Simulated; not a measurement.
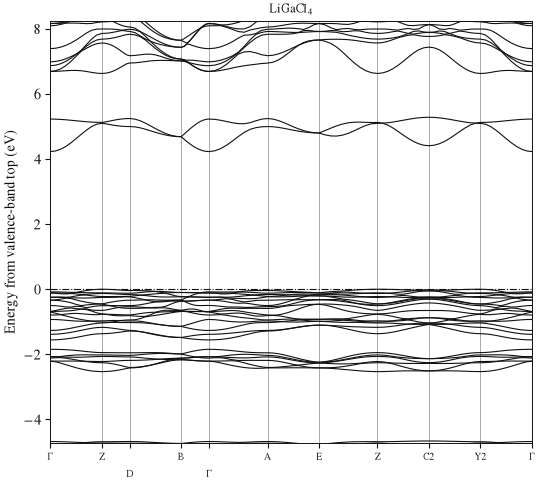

Write a caption that states what the plot shows.

Band structure of LiGaCl$_{4}$, space group P2, 12 atoms in the cell. Computed with an electronic-structure code: DFT PBE, scalar-relativistic, plane waves, PAW, no spin polarisation, 4×4×2 k mesh, Gaussian smearing of 0.02 eV. Energies are counted from the top of the valence band. The path runs straight from each named point to the next.

An insulator. The gap along this path is 4.23 eV and indirect, from the valence-band top at Z to the conduction-band bottom at Γ; the smallest direct gap is 4.31 eV, at Γ. The top valence level at Z is a single band, not degenerate (spin aside). The next level lies only 0.11 eV lower. The top valence band spans 0.1 eV and the lowest conduction band 0.9 eV. The direct gaps are 5.09 eV at Z, 5.04 eV at D and 4.78 eV at B.

The structure is an invented one, so it need not be a known or stable phase.

The PBE single point behind this (12 atoms in its input) needed 5.5 min (wall time) on one thread of Arm Neoverse V1, with a peak memory of 1.5 GiB. The host was shared, so the time is rough. The program was a development build.
